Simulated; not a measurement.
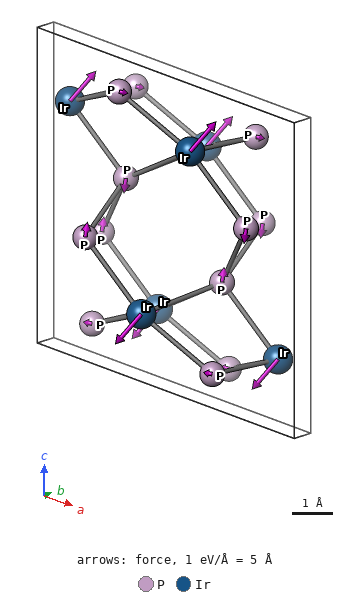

Starting geometry of a crystal of P2Ir (built on the K2O-12 type type) with the computed forces as purple arrows. The picture is a ball-and-stick view of the conventional cell (2 times the calculation's cell), seen from a free direction. Lengths and directions refer to the drawn axes.

Method: DFT, r2SCAN+rVV10, plane waves, PAW. (plane-wave cutoff 500 eV; k-point mesh 8 × 8 × 4; occupations fermi dirac; smearing width 0.03 eV; no spin polarisation; cell and atoms relaxed; force threshold 0.01 eV/Å; at most 120 steps)

Is this structure relaxed? If not, where do the atoms go?

Answer. It isn't relaxed: the largest force vector, on Ir atoms, is 0.21 eV/Å. The final displacements follow the starting forces only in part (cosine between the two patterns 0.48). The energy falls by 9.3 meV per atom in 9 accepted moves (10 points after the start). The largest force component goes from 0.19 to 0.0019 eV/Å. Pressure: 1.35 GPa at the start and 0.00 GPa at the end. The SCF was repeated once at an unchanged geometry on a basis and grid sized afresh for the cell, which shifted the energy by 0.1 meV per atom at most. The largest moves relative to the cell, 0.11 Å, are those of Ir atoms. By element the largest moves are Ir 0.11 Å, P 0.09 Å. Cell: a 7.021 → 6.897 Å (−1.8 %), b 3.464 → 3.524 Å (+1.7 %), c 8.050 → 8.247 Å (+2.4 %), β 110.0° → 111.7°. Volume +1.3 %. Among the contacts that change: P–P 2.543 → 2.332 Å, Ir–P 2.444 → 2.497 Å, Ir–P 2.652 → 2.685 Å, P–P 2.405 → 2.433 Å. Among the angles between lasting bonds that change: Ir–P–Ir 116.3° → 123.1°, P–P–Ir 59.5° → 63.8°, Ir–P–Ir 106.5° → 103.2°. The space group stays C2/m (No. 12).

Cost: the r2SCAN+rVV10 relaxation behind this (6 atoms in its input) took 3.3 min of wall time on 2 threads of Arm Neoverse V1, with a peak memory of 0.86 GiB. Launch command: `dft run input.yaml --threads 2 --pin off --max-ram 2211MiB --backend cpu --events-out ev --progress --plain --runs-dir out`. The host was shared, so the time is rough. The program was a development build.
